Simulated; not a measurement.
**What a change does: single-point calculation on NiGe**

System: NiGe (2 atoms in the cell).
Method of the first run: DFT r2SCAN, scalar-relativistic, plane waves, PAW, spin-polarised.

The structure was built on a prototype by a generator; it need not be a known phase. Text and figures count atoms from 1; the logs count them from 0 in places.

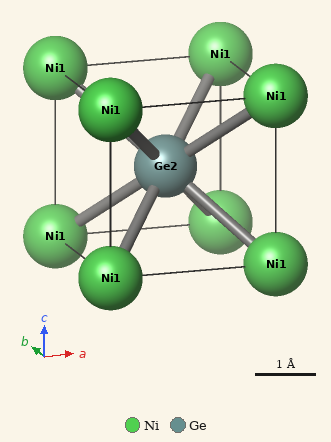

**Figure 1.** The structure (ball-and-stick view of the cell of the calculation, seen slightly off an axis; atoms are numbered from 1 in the order of the input). An atom can appear more than once, as a periodic image. Near neighbours in the periodic cell (some may lie outside the picture): Ni has 8 Ge at 2.54 Å; Ge has 8 Ni at 2.54 Å.

**Input, the first run**
```yaml
crystal:
  lattice:
    - [2.9294239772, 0.0, 0.0]
    - [0.0, 2.9294239772, 0.0]
    - [0.0, 0.0, 2.9266998551]
  atoms:
    - { symbol: Ni, position: [0.0, 0.0, 0.0], spin: 2.5 }
    - { symbol: Ge, position: [0.5, 0.5, 0.5] }
basis:
  ecutwfc: 500
kpoints:
  mp_grid: { grid: [16, 16, 12] }
hamiltonian:
  xc: r2scan
scf:
  occupations: { method: gaussian, width: 0.1 }
  lower_state_search: "off"
output:
  forces: true
  stress: true
  eigenvalues: true
  populations: true
  write_density: true
  write_potential: true
  elf: true
  volumetric_format: npy
magnetization:
  spin_polarized: true
```

Launched with:
```bash
dft run input.yaml --threads 1 --pin off --max-ram 2560MiB --backend cpu --events-out ev --progress --plain --runs-dir out
```

Hardware: 1 thread of Arm Neoverse V1, 24 GiB of memory available, shared host.

**Output, shortened to warnings, some set-up lines, iterations and results (the first run)**
```
WARN: the starting moments were not kept: the SCF closed with an absolute magnetisation of 2.7e-5 μB, where they sum to 2.5 μB in size (1 site). That is at most 0.1 of that sum. Measured as dr2_m measures the in/out step, that magnetisation stands 1.3e-9 eV from none, at or under the dr2_threshold of 1.0e-7 eV: it is no larger than a step whose dr2_m would equal this threshold. The system may …
Basis set: ecut = 500 eV, 619 PW (Γ), exchange–correlation on 96×96×96 points (64 copies of the dense FFT grid, shifted against one another)
Symmetry: 16 space group operations
k-points: 315 of 3072
Initial density: superposition of atomic densities (chi_scale 0.1, normalization cell)
[...]
SCF iter   1: F=-10144.353556 eV  HF=-10147.522601 eV  |F-HF|=3.17e0  |Δ(HF+E_count)|=         —  Δρ=2.43e-1 (↑8.97e-2 ↓2.43e-1)  dr2=5.19e0  dr2_τ=6.94e-2  dr2_m=6.21e0  …
SCF iter   2: F=-10147.819421 eV  HF=-10147.535538 eV  |F-HF|=2.84e-1  |Δ(HF+E_count)|=   1.29e-2  Δρ=1.13e-1 (↑1.04e-1 ↓1.13e-1)  dr2=2.70e-1  dr2_τ=1.08e-2  dr2_m=2.67e0  …
SCF iter   3: F=-10147.880937 eV  HF=-10147.726393 eV  |F-HF|=1.55e-1  |Δ(HF+E_count)|=   1.91e-1  Δρ=9.78e-2 (↑7.77e-2 ↓9.78e-2)  dr2=2.13e-1  dr2_τ=7.59e-3  dr2_m=1.75e0  …
SCF iter   4: F=-10147.964762 eV  HF=-10147.829238 eV  |F-HF|=1.36e-1  |Δ(HF+E_count)|=   1.03e-1  Δρ=7.33e-2 (↑7.33e-2 ↓5.65e-2)  dr2=4.66e-2  dr2_τ=4.15e-3  dr2_m=9.68e-1  …
SCF iter   5: F=-10148.024109 eV  HF=-10147.927573 eV  |F-HF|=9.65e-2  |Δ(HF+E_count)|=   9.83e-2  Δρ=6.00e-2 (↑5.16e-2 ↓6.00e-2)  dr2=1.60e-2  dr2_τ=3.24e-3  dr2_m=7.16e-1  …
[... 11 lines ...]
SCF iter  17: F=-10148.117341 eV  HF=-10148.117341 eV  |F-HF|=1.55e-7  |Δ(HF+E_count)|=   6.17e-6  Δρ=2.92e-6 (↑1.72e-6 ↓2.92e-6)  dr2=4.70e-10  dr2_τ=1.99e-11  …
SCF iter  18: F=-10148.117341 eV  HF=-10148.117341 eV  |F-HF|=6.64e-8  |Δ(HF+E_count)|=   1.20e-7  Δρ=2.04e-6 (↑1.32e-6 ↓2.04e-6)  dr2=2.95e-10  dr2_τ=5.53e-12  …
SCF iter  19: F=-10148.117341 eV  HF=-10148.117341 eV  |F-HF|=1.43e-8  |Δ(HF+E_count)|=   7.29e-8  Δρ=9.53e-7 (↑8.11e-7 ↓9.53e-7)  dr2=4.41e-11  dr2_τ=1.27e-12  …
SCF iter  20: F=-10148.117341 eV  HF=-10148.117341 eV  |F-HF|=2.23e-9  |Δ(HF+E_count)|=   1.61e-8  Δρ=4.20e-7 (↑2.10e-7 ↓4.20e-7)  dr2=1.01e-11  dr2_τ=2.30e-13  …
SCF 1 converged in 20 iterations: F = -10148.117341 eV  dr2 = 1.01e-11
this state was not tested for a lower state beside it, because the mixer in use, unlike msr1, does not test its closes by its own steps (another_mixer; see scf.mixing.algorithm and scf.lower_state_search)
SCF converged after 20 iterations
Magnetization: 0.0000 μB (16.0000 up, 16.0000 down)
Absolute magnetization: 0.0000 μB (∫|ρ↑−ρ↓|, with the PAW one-centre terms)
Spin contamination: 0.0000 ħ² per cell (⟨S²⟩ above its minimum at these occupations)
Per-site moments (μB) at R_I (Å): [(2.097255397193845e-5, 1.0461698940949702), (-8.34162072227143e-7, 1.0461698940949702)]
Free energy (F): -10148.117341 eV
Harris-Foulkes:  -10148.117341 eV  (|F-HF|=2.23e-9)
Internal energy: -10148.112610 eV  (E = F + TS)
E sigma→0 (E₀):  -10148.114975 eV
Entropy (-TS):   -0.004731 eV (-2.365 meV/atom)
Fermi energy:    17.122377 eV
--- Per-component energies (eV) ---
  E_band       = -377.145260
  E_kinetic    = 398.050119
  E_local      = -5545.107479  (includes V_loc(G=0)·N_el)
  E_nonlocal   = 1067.827704
  E_hartree    = 2387.172634
  E_xc         = -148.477122
  E_vxc        = -186.079589  (∫ρ·V_xc dr)
  E_paw        = -3685.226105  (= ΣΔE_a)
  E_vpaw       = -898.847496  (= ΣTr[D̂ρ^β])
  E_aug_tail   = 0.000245  (compensation charges beyond the density's cutoff)
  E_vtau       = 12.666061  (kinetic-family band-sum trace: ∫τ·v_τ [+ j·A + Jᵃ·Aᵃ] dr)
  E_ewald      = -4620.966772
  E_core_change = -1.385834  (= ΣΔE_core)
  E_smearing   = -0.004731  (= −TS)
  E_closure    = 0.000000  (closes the sum)
  Σ components = -10148.117341   (vs F -10148.117341, Δ=0.00e0)
--- Forces (eV/Å), atoms counted from 1 ---
  atom   1  Ni    -0.00000000    -0.00000000     0.00000000
  atom   2  Ge     0.00000000     0.00000000     0.00000000
  max |Σ_I F_I| component: 2.15e-29 eV/Å
--- Stress (GPa, compression-positive) ---
        1.120399       0.000000       0.000000
        0.000000       1.120399       0.000000
        0.000000       0.000000       1.084451
  P = ⅓ Tr σ = 1.1084 GPa (11.084 kbar)
--- Löwdin populations: 2 sites ---
  site symbol       q [e]    m [muB]
     0     Ni     17.4760     0.0000
     1     Ge     14.3412    -0.0000
  spilling = 0.005712 (of n_electrons = 32.000000)
```

For the second run the input was changed thus:
```diff
-  ecutwfc: 500
+  ecutwfc: 420
-  xc: r2scan
+  xc: pbesol
-  write_density: true
-  write_potential: true
-  elf: true
-  volumetric_format: npy
```

How does the second run compare with the first run?

The total energies belong to different methods, so their difference says nothing on which is more stable or more accurate. The pressure goes from 1.11 to 0.00 GPa. The functional changes from r2SCAN to PBEsol. The SCF takes 16 iterations against 20. The plane waves at Γ go from 619 to 461. On the same kind of shared host the second run took about 0.29 times as long.

**Output, shortened to warnings, some set-up lines, iterations and results (the second run)**
```
WARN: the starting moments were not kept: the SCF closed with an absolute magnetisation of 1.2e-6 μB, where they sum to 2.5 μB in size (1 site). That is at most 0.1 of that sum. Measured as dr2_m measures the in/out step, that magnetisation stands 2.5e-13 eV from none, at or under the dr2_threshold of 1.0e-7 eV: it is no larger than a step whose dr2_m would equal this threshold. The system may …
Basis set: ecut = 420 eV, 461 PW (Γ), exchange–correlation on 40×40×40 points (8 copies of the dense FFT grid, shifted against one another)
Symmetry: 16 space group operations
k-points: 315 of 3072
Initial density: superposition of atomic densities (chi_scale 0.1, normalization cell)
[...]
SCF iter   1: F=—  HF=-10058.313774 eV  |F-HF|=—  |Δ(HF+E_count)|=         —  Δρ=2.41e-1 (↑1.11e-1 ↓2.41e-1)  dr2=4.01e0  dr2_m=6.99e0  M=0.429 μB ∫|m|=0.571 μB  β_m=0.30  …
SCF iter   2: F=—  HF=-10058.335577 eV  |F-HF|=—  |Δ(HF+E_count)|=   2.18e-2  Δρ=1.23e-1 (↑1.23e-1 ↓1.15e-1)  dr2=2.27e-1  dr2_m=3.22e0  M=0.465 μB ∫|m|=0.614 μB  β_m=0.30  …
SCF iter   3: F=—  HF=-10058.430554 eV  |F-HF|=—  |Δ(HF+E_count)|=   9.50e-2  Δρ=1.01e-1 (↑8.75e-2 ↓1.01e-1)  dr2=1.59e-1  dr2_m=2.04e0  M=0.370 μB ∫|m|=0.507 μB  β_m=0.30  …
SCF iter   4: F=—  HF=-10058.503364 eV  |F-HF|=—  |Δ(HF+E_count)|=   7.28e-2  Δρ=7.50e-2 (↑7.50e-2 ↓6.67e-2)  dr2=1.22e-2  dr2_m=1.15e0  M=0.333 μB ∫|m|=0.458 μB  β_m=0.30  …
SCF iter   5: F=—  HF=-10058.578116 eV  |F-HF|=—  |Δ(HF+E_count)|=   7.48e-2  Δρ=6.05e-2 (↑5.63e-2 ↓6.05e-2)  dr2=4.49e-3  dr2_m=7.85e-1  M=0.260 μB ∫|m|=0.373 μB  β_m=0.30  …
[... 7 lines ...]
SCF iter  13: F=—  HF=-10058.716358 eV  |F-HF|=—  |Δ(HF+E_count)|=   3.29e-6  Δρ=3.39e-5 (↑2.28e-5 ↓3.39e-5)  dr2=1.10e-7  dr2_m=1.56e-7  M=-0.000 μB ∫|m|=0.000 μB  β_m=0.83  …
SCF iter  14: F=-10058.716358 eV  HF=-10058.716358 eV  |F-HF|=4.59e-9  |Δ(HF+E_count)|=   2.39e-7  Δρ=3.31e-6 (↑2.90e-6 ↓3.31e-6)  dr2=7.32e-9  dr2_m=1.09e-9  M=-0.000 μB …
SCF iter  15: F=-10058.716358 eV  HF=-10058.716358 eV  |F-HF|=4.19e-9  |Δ(HF+E_count)|=   1.36e-9  Δρ=2.80e-6 (↑2.80e-6 ↓2.61e-6)  dr2=4.77e-9  dr2_m=1.59e-10  M=-0.000 μB …
SCF iter  16: F=-10058.716358 eV  HF=-10058.716358 eV  |F-HF|=2.18e-11  |Δ(HF+E_count)|=  1.82e-10  Δρ=2.56e-7 (↑2.56e-7 ↓2.35e-7)  dr2=3.07e-11  dr2_m=4.71e-12  M=-0.000 μB …
SCF 1 converged in 16 iterations: F = -10058.716358 eV  dr2 = 3.07e-11
SCF converged after 16 iterations
Magnetization: -0.0000 μB (16.0000 up, 16.0000 down)
Absolute magnetization: 0.0000 μB (∫|ρ↑−ρ↓|, with the PAW one-centre terms)
Spin contamination: 0.0000 ħ² per cell (⟨S²⟩ above its minimum at these occupations)
Per-site moments (μB) at R_I (Å): [(-3.987398237017157e-7, 1.0461698940949702), (-8.584387311407527e-8, 1.0461698940949702)]
Free energy (F): -10058.716358 eV
Harris-Foulkes:  -10058.716358 eV  (|F-HF|=2.18e-11)
Internal energy: -10058.711532 eV  (E = F + TS)
E sigma→0 (E₀):  -10058.713945 eV
Entropy (-TS):   -0.004827 eV (-2.413 meV/atom)
Fermi energy:    17.053799 eV
--- Per-component energies (eV) ---
  E_band       = -346.158626
  E_kinetic    = 399.162055
  E_local      = -5535.374024  (includes V_loc(G=0)·N_el)
  E_nonlocal   = 1062.734945
  E_hartree    = 2374.883646
  E_xc         = -160.680038
  E_vxc        = -175.694973  (∫ρ·V_xc dr)
  E_paw        = -3579.587350  (= ΣΔE_a)
  E_vpaw       = -846.755091  (= ΣTr[D̂ρ^β])
  E_aug_tail   = 0.000782  (compensation charges beyond the density's cutoff)
  E_ewald      = -4620.966772
  E_core_change = 1.115225  (= ΣΔE_core)
  E_smearing   = -0.004827  (= −TS)
  E_closure    = -0.000000  (closes the sum)
  Σ components = -10058.716358   (vs F -10058.716358, Δ=0.00e0)
--- Forces (eV/Å), atoms counted from 1 ---
  atom   1  Ni    -0.00000000     0.00000000     0.00000000
  atom   2  Ge     0.00000000    -0.00000000     0.00000000
  max |Σ_I F_I| component: 2.96e-30 eV/Å
--- Stress (GPa, compression-positive) ---
       -0.000354       0.000000       0.000000
        0.000000      -0.000354       0.000000
        0.000000       0.000000       0.002662
  P = ⅓ Tr σ = 0.0007 GPa (0.007 kbar)
--- Löwdin populations: 2 sites ---
  site symbol       q [e]    m [muB]
     0     Ni     17.4817    -0.0000
     1     Ge     14.3284    -0.0000
  spilling = 0.005934 (of n_electrons = 32.000000)
```

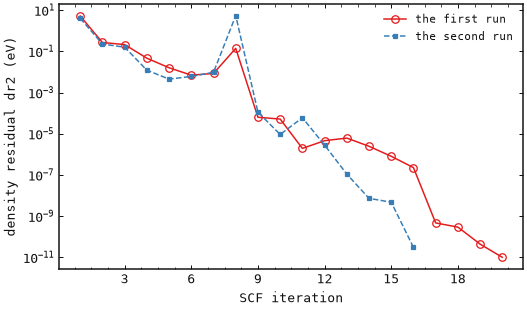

**Figure 2.** Convergence of the two runs: density residual dr2 against the SCF iteration. The first run takes 20 iterations in all, and the second run takes 16.

**The two runs side by side**

| quantity | the first run | the second run |
| --- | --- | --- |
| outcome | converged | converged |
| free energy per atom (eV) | −5074.0587 | −5029.3582 |
| energy per atom, smearing taken to zero (eV) | −5074.0575 | −5029.3570 |
| gap on the mesh (eV) | 0.00 | 0.00 |
| net moment of the cell (μB) | 0.00 | 0.00 |
| absolute moment of the cell (μB) | 0.00 | 0.00 |
| pressure (GPa) | 1.11 | 0.00 |
| largest force (eV/Å) | 0.000 | 0.000 |
| SCF iterations | 20 | 16 |
| irreducible k-points | 315 | 315 |
| plane waves at Γ | 619 | 461 |
| wall time (shared host) | 2.1 min | 37 s |

For the first run: The electronic state found may not be the lowest one. Warnings: starting moments were lost or changed; no lower state was ruled out. For the second run: Warnings: starting moments were lost or changed.
